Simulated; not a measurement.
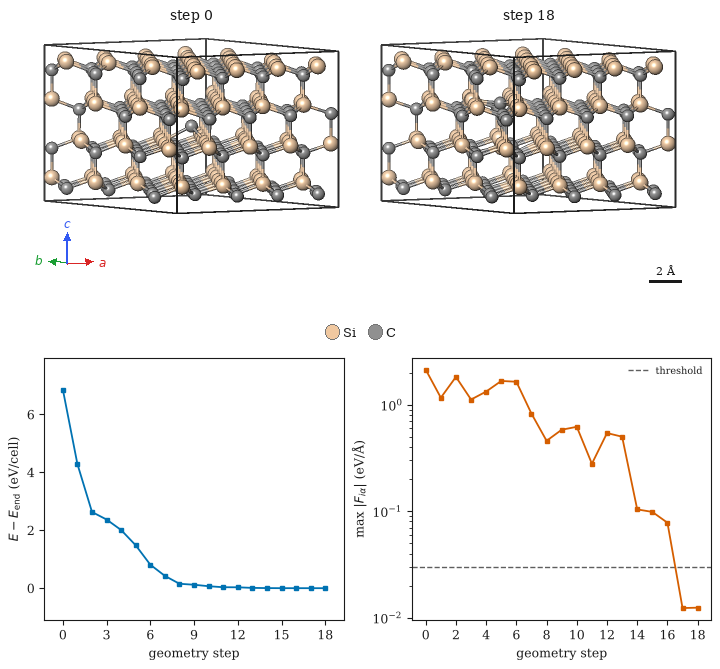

First and last geometry of a relaxation of a defect cell of composition Si₉₆C₉₇ (cell charge −1), with the history of the run. A ball-and-stick model of the cell of the calculation (origin shifted), seen from a free direction.

The calculation used DFT, PBEsol, PAW, plane waves. Settings: plane-wave cutoff 420 eV; k-point mesh 1 × 1 × 1; mesh shifted by (0.25, 0.25, 0.25); collinear spin; atoms relaxed in a fixed cell; force threshold 0.03 eV/Å; at most 80 steps.

> Did the run converge, and what did it change?

It converged. The largest move is that of a C atom, 1.67 Å roughly along [−3 2 1]. Largest moves by element: C 1.67 Å, Si 0.44 Å. The cell stays as it was. Near-neighbour distances that change, for instance: C–Si 3.912 → 2.542 Å, C–Si 2.044 → 3.406 Å, C–Si 2.346 → 3.597 Å, C–C 2.022 → 3.244 Å. New near contacts form, among them: C–C (2.02 → 1.40 Å), C–Si (2.33 → 1.82 Å). Near contacts open, among them: C–Si (1.87 → 2.88 Å), C–Si (2.04 → 3.41 Å), C–Si (2.06 → 2.95 Å). Among the angles between lasting bonds that change: C–Si–C 172.9° → 105.3°, C–Si–C 75.5° → 110.4°, C–Si–C 109.8° → 92.3°. After 18 geometry steps the energy has fallen by 6.859 eV per cell of the calculation. Largest force component: 2.1 eV/Å at the start, 0.012 eV/Å at the end. The run took 42 s on 1 × NVIDIA GB200 with 8 threads of Arm Neoverse-V2, peak memory 2.3 GiB.

```
step  E − E(0), meV/atom  largest force component, eV/Å
   0                0.00                         2.1344
   1              -13.34                         1.1643
   2              -21.91                         1.8254
   3              -23.25                         1.1185
   4              -25.14                         1.3295
   5              -27.87                         1.6724
   6              -31.34                         1.6438
   7              -33.34                         0.8244
   8              -34.75                         0.4582
   9              -34.92                         0.5819
  10              -35.18                         0.6201
  11              -35.37                         0.2790
  12              -35.38                         0.5417
  13              -35.48                         0.5006
  14              -35.52                         0.1039
  15              -35.54                         0.0984
  16              -35.54                         0.0779
  17              -35.54                         0.0123
  18              -35.54                         0.0124
```

Limits of the set-up: the cell is charged, on a uniform background, and energies carry no finite-size correction.
